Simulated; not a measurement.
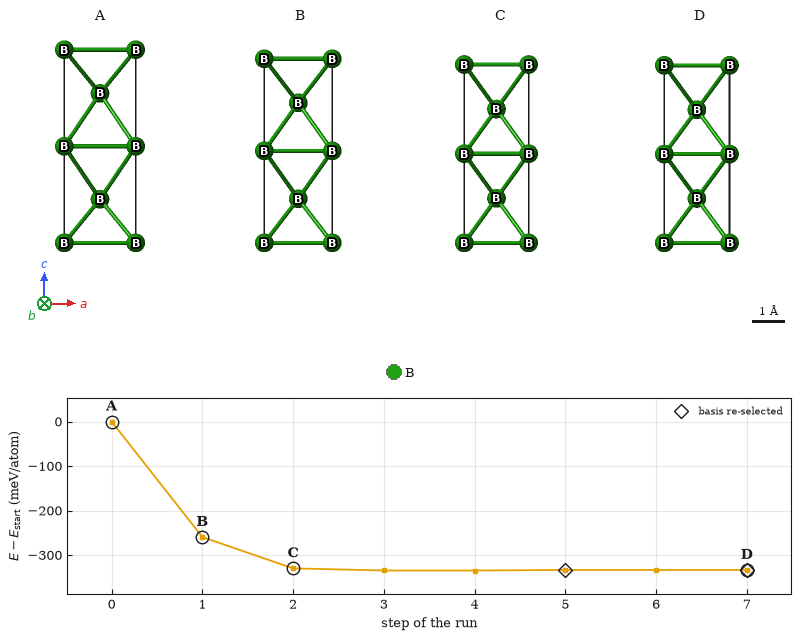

Frames of a relaxation of crystalline B (a generated structure, set up in P4/mmm) (coarse preliminary run), marked on the history of the run. The picture is a ball-and-stick view of the cell of the calculation, seen along the b axis.

Level of theory: DFT PBE, scalar-relativistic, plane waves, PAW.

Input
```yaml
crystal:
  lattice:
    - [2.24997475, 0.0, 0.0]
    - [0.0, 2.24997475, 0.0]
    - [0.0, 0.0, 6.08441366]
  atoms:
    - { symbol: B, position: [0.0, 0.0, 0.5] }
    - { symbol: B, position: [0.5, 0.5, 0.22611551] }
    - { symbol: B, position: [0.5, 0.5, 0.77388449] }
    - { symbol: B, position: [0.0, 0.0, 0.0] }
basis:
  ecutwfc: 420
kpoints:
  mp_grid: { grid: [8, 8, 4] }
hamiltonian:
  xc: pbe
scf:
  occupations: { method: gaussian, width: 0.1 }
  lower_state_search: "off"
output:
  forces: true
  stress: true
  eigenvalues: true
relax:
  adjacent_minimum: "off"
  f_tol: 0.04
  max_steps: 70
  cell: { stress_tol: 0.4 }
```

Command:
```bash
dft run input.yaml --threads 1 --pin off --max-ram 2560MiB --backend cpu --events-out ev --progress --plain --runs-dir out
```

> Describe the path.

The energy falls by 333 meV per atom in 5 accepted moves (7 points after the start). Largest force component: 0.85 eV/Å at the start, 0.00013 eV/Å at the end. The pressure goes from −39.42 to 0.00 GPa. At 2 points the geometry stayed and the basis and grid were re-selected for the new cell (energy shift of 1.2 meV per atom at most each time). The largest moves relative to the cell, 0.13 Å, are those of B2 and B3. B2 goes along +c. The drawn cell changes as follows: a = b 2.250 → 2.055 Å (−8.7 %), c 6.084 → 5.593 Å (−8.1 %); the volume changes by −23.3 %. Near-neighbour distances that change, for instance: B1–B2 2.304 → 2.016 Å, B1–B1 2.250 → 2.055 Å, B2–B4 2.103 → 2.016 Å. Among the angles between lasting bonds that change: B4–B2–B4 98.3° → 92.2°, B4–B2–B4 64.7° → 61.3°. The space group (tolerance 0.01 Å) goes from P4/mmm (No. 123) to I4/mmm (No. 139). Energy changes below include the shifts from bases selected anew. From step 0 to 1: B atoms move most (0.08 Å), volume −13.8 %, energy −259 meV per atom. From step 1 to 2: B atoms move most (0.06 Å), volume −13.0 %, energy −70.4 meV per atom. From step 2 to 7: volume +2.2 %, energy −3.6 meV per atom.

```csv
step,"E − E(0), meV/atom","largest force component, eV/Å","pressure, GPa","volume, Å³/atom",note
0,0.00,0.8488,-39.42,7.700,
1,-259.43,0.7184,-24.45,6.640,
2,-329.84,0.0246,6.55,5.774,
3,-334.59,0.0006,0.00,5.912,
4,-334.61,0.0007,0.03,5.912,
5,-333.43,0.0007,-0.42,5.912,"same geometry, new basis"
6,-333.45,0.0001,0.00,5.902,
7,-333.44,0.0001,0.00,5.902,"same geometry, new basis"
```

Run time: the PBE cell relaxation behind this (4 atoms in its input) took 15 s of wall time on one thread of Arm Neoverse N1, with a peak memory of 0.28 GiB. The host was shared, so the time is rough. The program was a development build.
